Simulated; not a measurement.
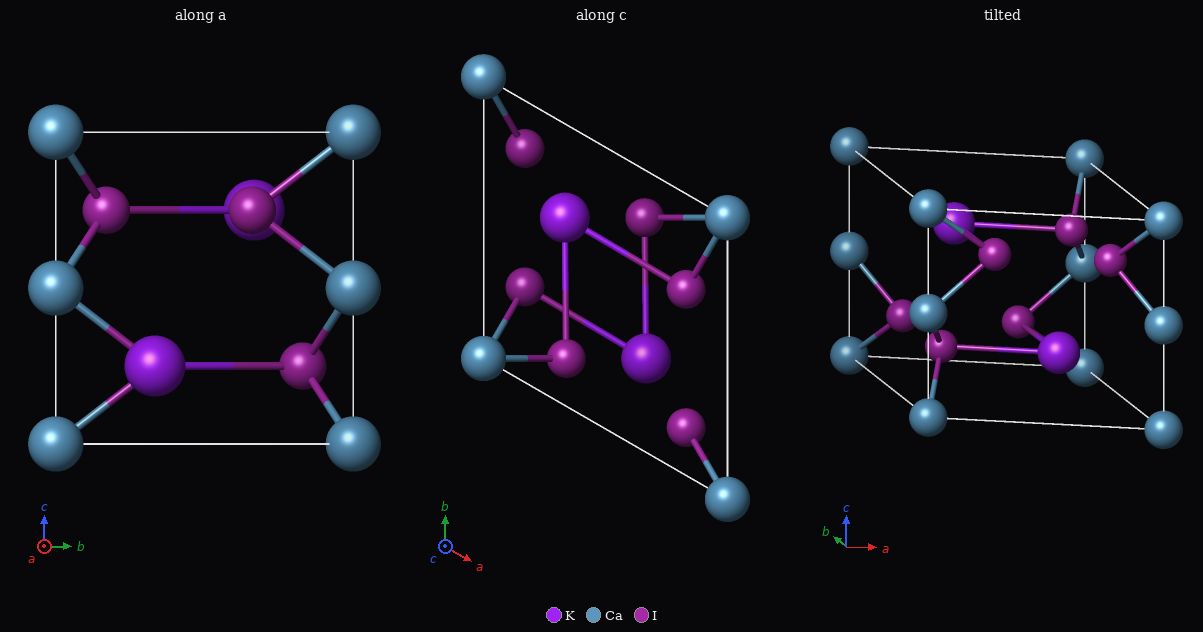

Crystal structure, ball-and-stick style, seen along the a axis, along the c axis and slightly off an axis. The parallelepiped is the conventional unit cell.

Size of the cell: a = 8.415 Å, b = 8.415 Å, c = 7.636 Å, α = 90.00°, β = 90.00°, γ = 120.00°.

> Find the formula by counting the atoms in the cell.

KCaI₃. The cell holds 2 K, 2 Ca, 6 I, counting shared atoms by their share.

> Identify the space group.

P6_3/mmc (No. 194), with K on 2d, Ca on 2a and I on 6h.

The structure comes from a textbook structure type filled with these elements (whether it is the usual form wasn't checked). It is drawn as it came out of a relaxation with DFT PBE, scalar-relativistic, plane waves, PAW.

Timing: the PBE cell relaxation behind this (10 atoms in its input) needed 46 s of wall time on one thread of Intel Xeon 6975P-C (Granite Rapids), with a peak memory of 0.86 GiB. The host was shared, and the program was a development build.
